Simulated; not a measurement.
Structure of ThN:

```xyz
8
Lattice="5.2838 0.0000 0.0000 0.0000 5.2838 0.0000 0.0000 0.0000 5.2838" Properties=species:S:1:pos:R:3 pbc="T T T"
Th    2.6419    0.0000    0.0000
N     0.0000    0.0000    0.0000
Th    2.6419    2.6419    2.6419
N     0.0000    2.6419    2.6419
Th    0.0000    0.0000    2.6419
N     2.6419    0.0000    2.6419
Th    0.0000    2.6419    0.0000
N     2.6419    2.6419    0.0000
```

Structure used: the input geometry of an electronic-structure calculation (not necessarily at equilibrium).

> Which powder rings are expected with λ = 0.5594 Å and a flat detector at 130 mm? List the innermost 4, leaving out those under 3 % of the strongest.

```
ring   radius  2θ (°)  d (Å)  hkl
   1  24.1 mm   10.52   3.05  111
   2  28.0 mm   12.15   2.64  200
   3  40.3 mm   17.22  1.868  220
   4  47.9 mm   20.22  1.593  311
```

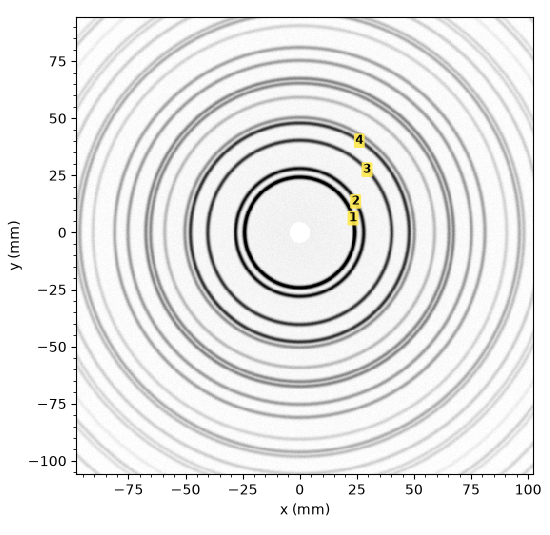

Simulated X-ray powder rings on a flat area detector normal to the beam: λ = 0.5594 Å, sample-to-detector distance 130 mm, axes in mm from the beam centre, for a fine-grained powder without texture. Kinematic intensities with B = 0.8 Å² for all atoms, without absorption; brightness goes as intensity to the power 0.6, clipped at the top, with counting noise. Reflections closer than the ring width show as one ring. The numbers mark the rings of the table.

Timing: the PBE single point behind this (2 atoms in its input) took 2.2 s of wall time on 2 threads (processor not recorded). The program was a development build.
